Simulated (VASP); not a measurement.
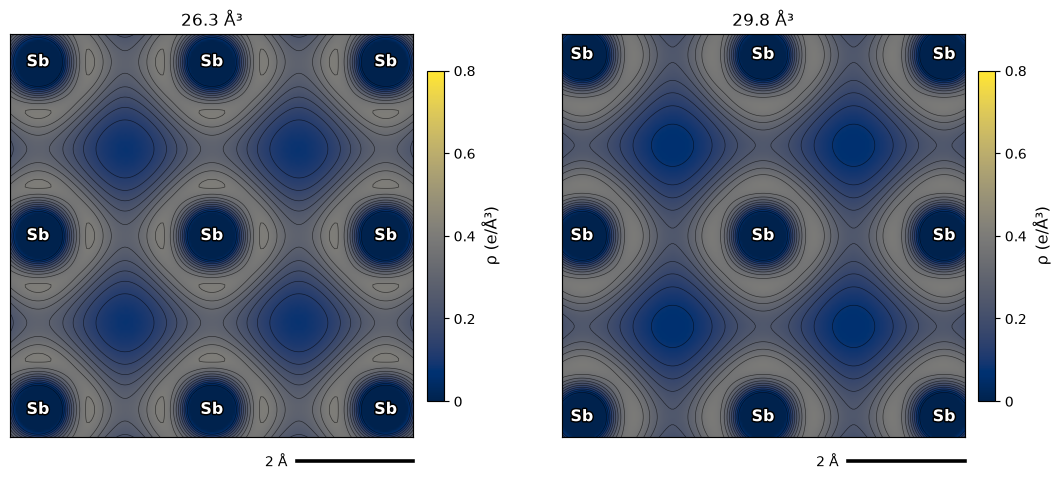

Sb. The valence pseudo-density of cells scaled evenly to different volumes (given per atom above each panel), on the (001) plane of each (indices in the axes of the cell below), at one length scale and on one colour scale.

A generated structure, not necessarily the stable one.

The calculation used VASP 6.6.1, Kohn-Sham DFT of a periodic cell, PBEsol, VASP PAW PBE potentials, recommended.

Core electrons are frozen (PAW), and the valence fields are smoothed inside the atomic spheres.

The largest cell:

```xyz
1
Lattice="3.0996 0.0000 0.0000 0.0000 3.0996 0.0000 0.0000 0.0000 3.0996" Properties=species:S:1:pos:R:3 pbc="T T T"
Sb    0.0000    0.0000    0.0000
```

| volume (Å³/atom) | Sb–Sb contact in the plane (Å) | ρ at its midpoint (e/Å³) | pressure (GPa) | 
| --- | --- | --- | --- |
| 26.34 | 2.975 | 0.292 | 6.7 | 
| 28.63 | 3.059 | ? | ? | 
| 29.78 | 3.100 | 0.245 | −1.9 | 

Question: Estimate the missing row, and compare with the calculation.

Answer: Over the known rows ln ρ falls by 1.40 per Å of Sb–Sb distance (the line through the two), which gives 0.260 e/Å³ at 3.059 Å; the calculation gives 0.259 e/Å³. For the pressure, a straight line in volume between the neighbouring rows gives 1.0 GPa; the calculation gives 0.3, lower because pressure rises ever faster on compression.

Timing: 3 timed runs behind this (PBEsol single point) took 14 to 26 s of wall time each, on one MPI rank of AMD EPYC 7R43 (Zen 3). Launch command: `mpirun -np 1 vasp_std > vasp.out`. The hosts were shared with other jobs.
